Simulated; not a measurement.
Y (Fm-3m, No. 225): the end point of a relaxation with the program, DFT PBE, scalar-relativistic, plane waves, PAW; the starting structure was generated, so it need not be a known form of this composition.

```yaml
crystal:
  lattice:
    - [5.06221, 0.00000, 0.00000]
    - [0.00000, 5.06221, 0.00000]
    - [0.00000, 0.00000, 5.06221]
  atoms:
    - { symbol: Y, position: [0.00000, 0.00000, 0.00000] }
    - { symbol: Y, position: [0.00000, 0.50000, 0.50000] }
    - { symbol: Y, position: [0.50000, 0.00000, 0.50000] }
    - { symbol: Y, position: [0.50000, 0.50000, 0.00000] }
```

**What will a dark-field STEM-like image along [111] show? Simulated incoherent Z contrast: every atom adds Z^1.6 spread by a probe of 1.27 Å full width; channelling and multiple scattering are left out. The display is stretched by a gamma of 0.8; percentages refer to the linear signal. Shot noise and a slight drift were added.**

The columns repeat on a hexagonal net with a repeat of 2.07 Å (plane group p6mm). All columns are alike (Y). The shortest distance between visible columns is 2.07 Å in projection. Along the beam the structure repeats every 8.77 Å (by the cell; the image doesn't show it).

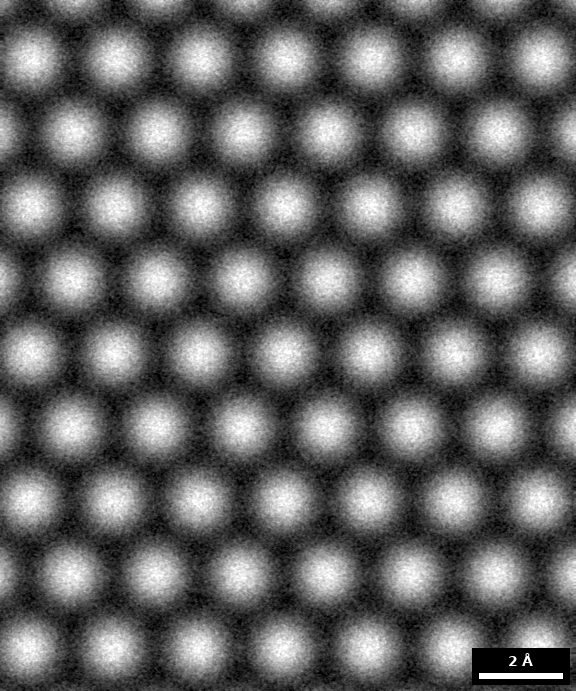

The simulated image.

Timing: the PBE cell relaxation behind this took 5 s of wall time on one thread (processor not recorded). The program was a development build.
